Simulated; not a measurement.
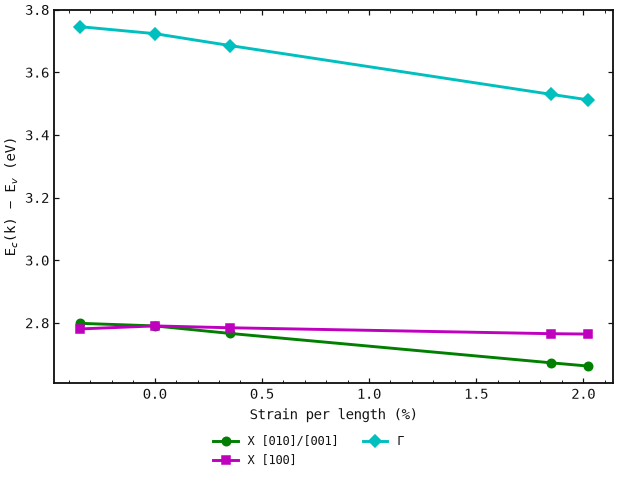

Lowest conduction level at each named k point, counted from the valence-band top at Γ.

System: rocksalt MgS, space group Fm-3m (No. 225), 2 atoms in the primitive cell, relaxed with r2SCAN; unstrained, cubic a = 5.203 Å. The cell is strained along x with the other two lengths held; symmetry fixes the atoms. Points keep the names of the unstrained cell; those that the strain makes unlike carry their directions on the cubic axes x, y, z. PBE, built-in PAW set, no spin polarisation, no spin-orbit coupling, 8×8×8 k mesh, 420 eV cutoff, Fermi-Dirac smearing of 0.02 eV.

**How does the strain split the X points of the conduction band?**

Unstrained, the X points are equivalent. At +2.02 % the lowest conduction level is 2.66 eV at X [010]/[001] and 2.76 eV at X [100] above the valence top, a splitting of 0.10 eV, or 50 meV for each 1 % of strain on average.

The values:
| strain | X [010]/[001] (eV) | X [100] (eV) | Γ (eV) |
| --- | --- | --- | --- |
| −0.35 % | 2.80 | 2.78 | 3.75 |
| 0 % | 2.79 | 2.79 | 3.72 |
| +0.35 % | 2.77 | 2.78 | 3.69 |
| +1.85 % | 2.67 | 2.77 | 3.53 |
| +2.02 % | 2.66 | 2.76 | 3.51 |

The strain splits the threefold valence top at Γ, and levels count from its highest part. LDA, GGA and most meta-GGA functionals understate gaps.

Run times: 5 timed runs behind this (PBE single point; inputs of 2 atoms) took 0.56 to 2.8 s of wall time each (median 0.65 s), on 4 threads of Arm Neoverse V1 (where recorded). Launch command of the longest: `dft run input.yaml --threads 4 --pin off --max-ram 3686MiB --backend cpu --events-out ev --progress --plain --runs-dir out`. Some hosts were shared, so the times are rough. The program was a development build.
